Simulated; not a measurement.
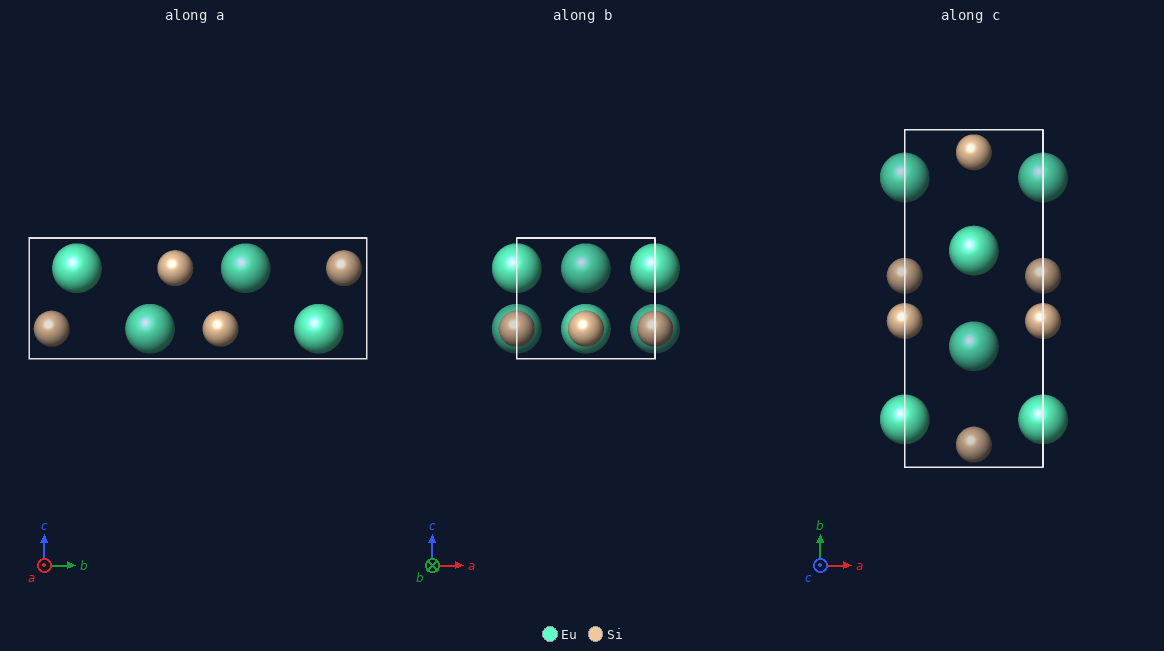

The image is a spheres-only drawing of a crystal, viewed along the a axis, along the b axis and along the c axis. The conventional unit cell is outlined; an atom on or near a face, edge or corner is repeated at each equivalent position.

Lattice parameters: a = 4.4558 Å, b = 10.8759 Å, c = 3.8979 Å, α = 90.000°, β = 90.000°, γ = 90.000°.

**From the views, write a CIF in P1 with every atom of the cell, with free fractional coordinates to two decimals.**

```cif
data_structure
_symmetry_space_group_name_H-M 'P 1'
_symmetry_Int_Tables_number 1
_cell_length_a 4.4558
_cell_length_b 10.8759
_cell_length_c 3.8979
_cell_angle_alpha 90.000
_cell_angle_beta 90.000
_cell_angle_gamma 90.000
_cell_volume 188.89
loop_
_atom_site_label
_atom_site_type_symbol
_atom_site_fract_x
_atom_site_fract_y
_atom_site_fract_z
_atom_site_occupancy
Eu1 Eu 0.00 0.14 0.75 1
Eu2 Eu 0.50 0.36 0.25 1
Si1 Si 0.00 0.43 0.75 1
Si2 Si 0.50 0.07 0.25 1
Eu3 Eu 0.50 0.64 0.75 1
Eu4 Eu 0.00 0.86 0.25 1
Si3 Si 0.50 0.93 0.75 1
Si4 Si 0.00 0.57 0.25 1
```

Starting structure: a structure type filled with these elements by a generator (whether the compound takes this form wasn't checked). The atoms were relaxed in a fixed cell with DFT PBEsol, scalar-relativistic, plane waves, PAW.

The PBEsol relaxation behind this (4 atoms in its input) took 37 s of wall time on 4 threads of Arm Neoverse V1, with a peak memory of 0.85 GiB. Launch command: `dft run input.yaml --threads 4 --pin off --max-ram 8192MiB --backend cpu --events-out ev --progress --plain --runs-dir out`. The host was shared, so the time is rough. The program was a development build.
